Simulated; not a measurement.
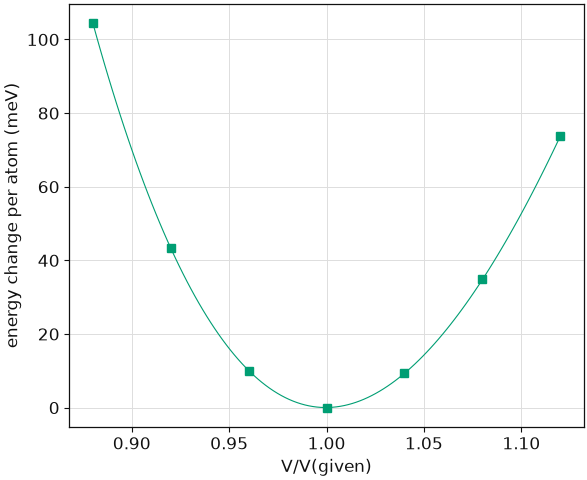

Plotted: energy change per atom against V/V(given).

Calculation: plane-wave DFT, scalar-relativistic PAW made under PBE with cores redone for the functional, no dispersion; the given relaxed cell is scaled uniformly, energy at zero smearing counts from the unscaled cell, pressure at the given Fermi-Dirac smearing is positive in compression. Level: PBE, spin-polarised. The state reached is without moments.

For which of these solids was it computed?
A. Ti, P6_3/mmc (No. 194), 17.5 Å³/atom
B. La, P6_3/mmc (No. 194), 37.3 Å³/atom
C. Ir, P6_3/mmc (No. 194), 14.6 Å³/atom

Answer. A, Ti: energy change per atom from 0 meV to 104 meV, V0 17.47 Å³/atom, B0 111 GPa. The others give: Ir, energy change per atom from 0 meV to 288 meV, V0 14.56 Å³/atom, B0 344 GPa; La, energy change per atom from 0.00 meV to 43.92 meV, V0 37.1 Å³/atom, B0 24.8 GPa.

Run times: 21 timed runs behind this (PBE equation of state; inputs of 2 to 4 atoms) needed 6.5 to 30 s of wall time each (median 21 s), on 2 to 4 threads of Arm Neoverse V1 or Arm Neoverse V2 (where recorded). Some hosts were shared, so the times are rough. The program was a development build.
